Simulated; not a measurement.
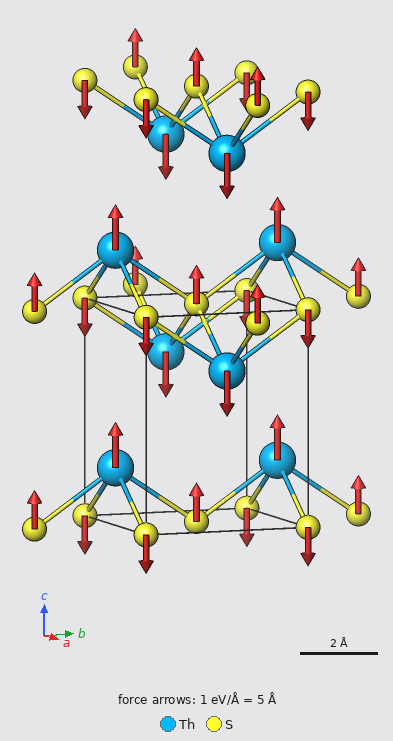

A changed version of a crystal of ThS (built on the PbO type), with the computed forces as red arrows. Besides, the cell is strained by −0.2 % along b, −2.2 % along a, none along the third axis (volume −2.4 %). The picture is a ball-and-stick view of the cell of the calculation, repeated 1 × 1 × 2 with one cell outlined, seen slightly off an axis.

Method: DFT PBEsol, scalar-relativistic, plane waves, PAW. (plane-wave cutoff 420 eV; k-point mesh 8 × 8 × 6; occupations gaussian; smearing width 0.05 eV; no spin polarisation)

Describe the distortion and the response.

The atoms keep their fractional coordinates. No relaxation follows. It costs 5.2 meV per atom. The pressure goes from −0.2 to 1.6 GPa. The principal stresses (compression positive) are 2.9 GPa along a, 1.3 GPa along c, 0.6 GPa along b. The largest forces, 0.24 eV/Å, act on 2 Th atoms of the calculation's cell. It is metallic before and after. Near-neighbour distances before and after: S–Th 2.744 → 2.704 to 2.742 Å. The space group (tolerance 0.01 Å) goes from P4/nmm (No. 129) to Pmmn (No. 59).

Wall times with 4 atoms in the input: PBEsol single point, 5.8 s; PBEsol fixed-volume relaxation, 15 s. They ran on 4 threads (processor not recorded). This isn't a like-for-like benchmark. The program was a development build.
